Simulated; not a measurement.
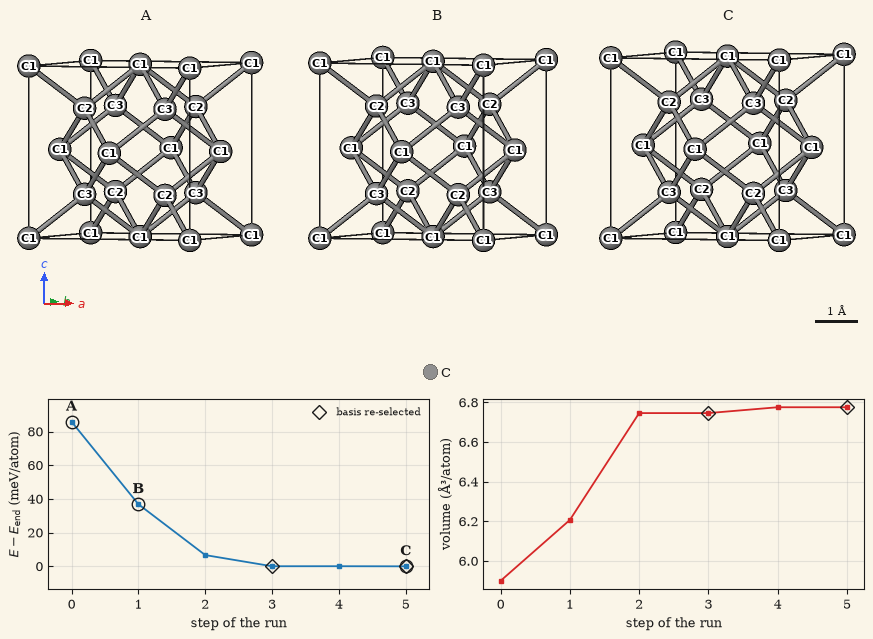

Frames of a relaxation of crystalline C (a generated structure, set up in Fm-3m) (coarse preliminary run), marked on the history of the run. The picture is a ball-and-stick view of the conventional cell (4 times the calculation's cell), seen from a free direction. Lengths and directions refer to the drawn axes.

Computed with an electronic-structure code, DFT PBE, scalar-relativistic, plane waves, PAW. Set-up: plane-wave cutoff 420 eV; k-point mesh 8 × 8 × 8; occupations gaussian; smearing width 0.1 eV; no spin polarisation; cell and atoms relaxed; force threshold 0.04 eV/Å; at most 70 steps.

Q: What happens along the run?

A: No atom moves by more than 0.005 Å relative to the cell. The volume changes by +14.8 %, with a = b = c 4.137 → 4.332 Å (+4.7 %). Near-neighbour distances that change, for instance: C1–C2 1.791 → 1.876 Å. The space group stays Fm-3m (No. 225). Over 3 accepted moves (5 points after the start) the energy falls by 85.9 meV per atom. All forces vanish by symmetry, so only the cell relaxes. The pressure goes from 33.09 to 0.14 GPa. At 2 points the geometry stayed and the basis and grid were re-selected for the new cell (energy shift of 6.6 meV per atom at most each time). Energy changes below include the shifts from bases selected anew. From step 0 to 1: volume +5.2 %, energy −49.0 meV per atom. From step 1 to 5: volume +9.2 %, energy −36.9 meV per atom.

```json
{"step": "0", "E − E(0), meV/atom": "0.00", "pressure, GPa": "33.09", "volume, Å³/atom": "5.900", "note": ""}
{"step": "1", "E − E(0), meV/atom": "-48.99", "pressure, GPa": "20.05", "volume, Å³/atom": "6.207", "note": ""}
{"step": "2", "E − E(0), meV/atom": "-79.18", "pressure, GPa": "-0.13", "volume, Å³/atom": "6.746", "note": ""}
{"step": "3", "E − E(0), meV/atom": "-85.81", "pressure, GPa": "1.01", "volume, Å³/atom": "6.746", "note": "same geometry, new basis"}
{"step": "4", "E − E(0), meV/atom": "-85.80", "pressure, GPa": "0.13", "volume, Å³/atom": "6.776", "note": ""}
{"step": "5", "E − E(0), meV/atom": "-85.87", "pressure, GPa": "0.14", "volume, Å³/atom": "6.776", "note": "same geometry, new basis"}
```

The PBE cell relaxation behind this (3 atoms in its input) took 2.6 s of wall time on one thread of Arm Neoverse V2, with a peak memory of 0.25 GiB. The command was `dft run input.yaml --threads 1 --pin off --max-ram 2560MiB --backend cpu --events-out ev --progress --plain --runs-dir out`. The host was shared with other jobs. The program was a development build.
